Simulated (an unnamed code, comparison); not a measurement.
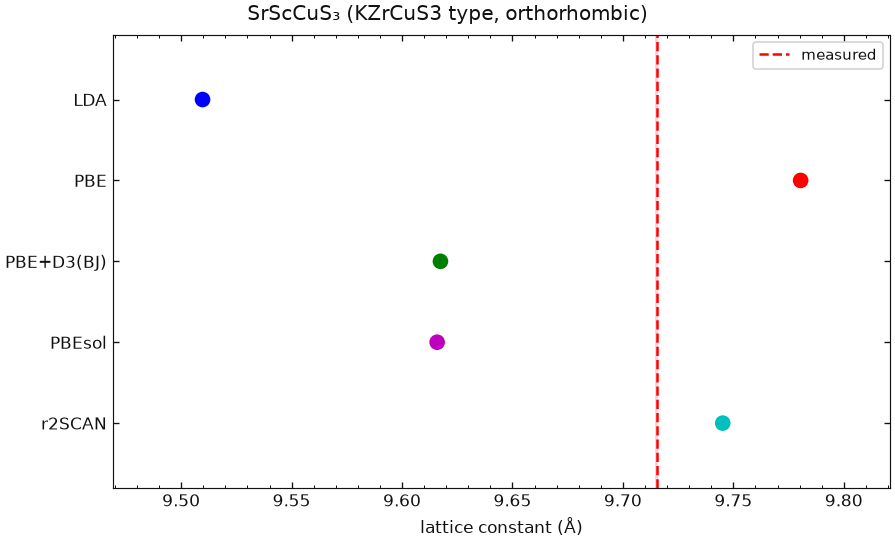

Plotted: lattice constant c (Cmcm, standard setting) by several levels of theory beside the measured value for SrScCuS₃ (KZrCuS3 type, orthorhombic), space group Cmcm (No. 63).

Calculation (unnamed code): density functional and related methods for the ideal system with static nuclei, beside a published experiment.

The measurement: single-crystal XRD; earlier flux-grown crystal.

Settings: LDA: 420 eV, k mesh 8×8×4, own relaxed cell; PBE: 420 eV, k mesh 8×8×4, own relaxed cell; PBE+D3(BJ): 420 eV, k mesh 8×8×4, own relaxed cell; PBEsol: 420 eV, k mesh 8×8×4, own relaxed cell; r2SCAN: 500 eV, k mesh 8×8×4, own relaxed cell.

What is the measured value?

The measured value is 9.7153 ± 0.0007 Å.

Which level comes nearest, and how far is each from the measurement?

Nearest: r2SCAN. From nearest to farthest: r2SCAN 9.745 (+0.3 %); PBE 9.780 (+0.7 %); PBE+D3(BJ) 9.617 (−1.0 %); PBEsol 9.616 (−1.0 %); LDA 9.510 (−2.1 %) (values in Å).

Do the levels err to one side?

The measurement lies within the span of the levels: LDA falls short and PBE overshoots, the usual pattern of over- and underbinding.

Note: measured value quoted from an earlier experiment; about the measurement and the calculation: same cell edge in the same Cmcm setting; measured at unstated temperature, computed with static nuclei.

Wall-clock times with 12 atoms in the input, where recorded: PBE single point, 15 s; PBE cell relaxation (2 runs), 86 s to 3.5 min each; LDA cell relaxation, 4.2 min; PBE+D3(BJ) cell relaxation, 4.2 min; PBEsol cell relaxation, 4.4 min; r2SCAN cell relaxation, 6.7 min. They ran on 4 threads of Arm Neoverse N1. Each time covers all that its run computed. The hosts were shared with other jobs. The unnamed code was a development build.
